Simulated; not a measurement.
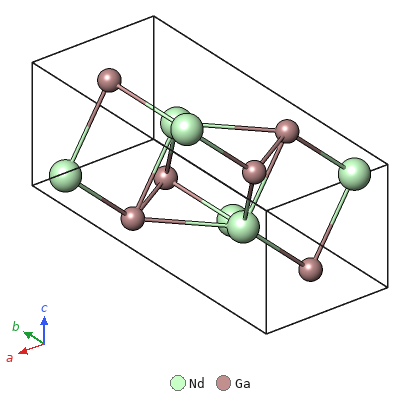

NdGa, space group Cmcm (No. 63), a = 4.447 Å, b = 11.041 Å, c = 4.091 Å, α = 90.00°, β = 90.00°, γ = 90.00°. The structure is a calculation's input; it may be strained or unrelaxed. Forms under 0.4 % of the area are left out.

### What shape follows from the Bravais–Friedel–Donnay–Harker rule?

The forms computed, by share of the surface:

```csv
form,faces,d (Å),share of area (%)
{110},4,4.125,32.5
{020},2,5.521,31.4
{021},4,3.287,23.4
{111},8,2.905,12.7
```

Widths along a, b and c stand as 1.00 : 0.69 : 1.45.

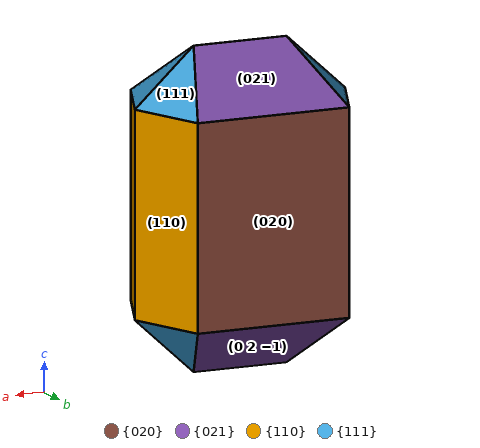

The computed shape, faces indexed. The rule is geometric and ignores bonding and growth conditions.

Cost: the calculation behind this (4 atoms in its input, 2 SCF iterations) was stopped at its time limit after 62 s of wall time on 4 threads (processor not recorded). The program was a development build.
